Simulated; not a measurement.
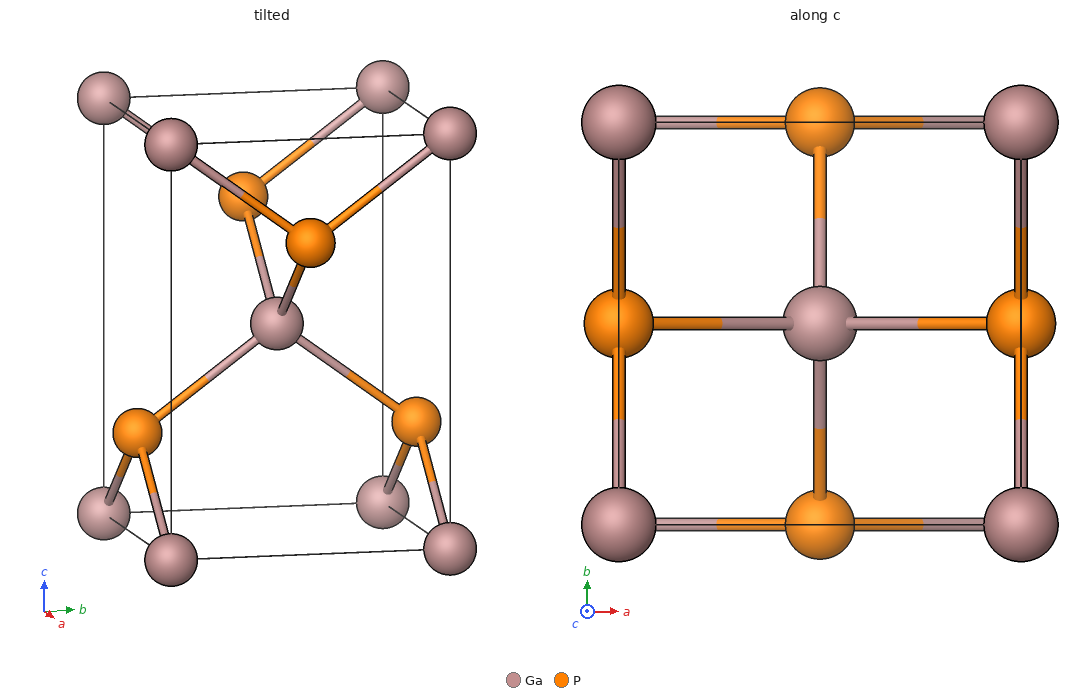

The image is a ball-and-stick drawing of a crystal, viewed slightly off an axis and along the c axis. Thin lines show the conventional unit cell, with boundary atoms drawn in all their periodic places.

GaP, space group I-4m2 (No. 119), a = 3.777 Å, b = 3.777 Å, c = 5.544 Å, α = 90.00°, β = 90.00°, γ = 90.00°. The model was built from a structure type filled with these elements by a generator (whether the compound takes this form wasn't checked). The cell was then strained or its atoms displaced on purpose. The program was used for an electronic-structure calculation on it.

This one geometry was computed with an electronic-structure code (DFT, plane waves, PAW) at four levels of theory: HSE06, r2SCAN, PBE and r2SCAN with spin-orbit coupling. It was relaxed with r2SCAN and then strained.

Which level gives the highest pressure at this volume, and what does that say about its equilibrium volume?

Answer. Highest: PBE (4.6 GPa), which points to the largest equilibrium volume. Lowest, with the smallest volume: r2SCAN (2.2 GPa) and r2SCAN with spin-orbit coupling (2.2 GPa). Levels within 0.5 GPa of each other can't be told apart.

How does the band gap change with the level of theory?

Answer. PBE: a gap of 1.37 eV, indirect; r2SCAN with spin-orbit coupling: a gap of 1.59 eV, indirect; r2SCAN: a gap of 1.61 eV, indirect; HSE06: a gap of 2.03 eV, indirect.

Collect the results in a table.

Answer.
| level | cutoff (eV) | k-mesh of the run's cell | gap (eV) | pressure (GPa) |
| --- | --- | --- | --- | --- |
| HSE06 | 420 | 6×6×6 | 2.03 | 2.9 |
| r2SCAN | 500 | 8×8×8 | 1.61 | 2.2 |
| PBE | 420 | 8×8×8 | 1.37 | 4.6 |
| r2SCAN with spin-orbit coupling | 500 | 8×8×8 | 1.59 | 2.2 |

Gaps are taken on the k-mesh, the band path or extra points of each run.

Run times: 4 timed runs behind this (inputs of 2 atoms) needed 1.7 to 18 s of wall time each, on 2 threads of AMD EPYC 7R13 (Zen 3), plus one NVIDIA H100 GPU for 2 of the runs. For example: PBE single point, 1.7 s on 2 threads; r2SCAN single point, 3.5 s on 2 threads; HSE06 single point, 18 s on one NVIDIA H100 GPU, with 2 threads. Each time covers all that its run computed. The hosts were shared with other jobs. The program was a development build.
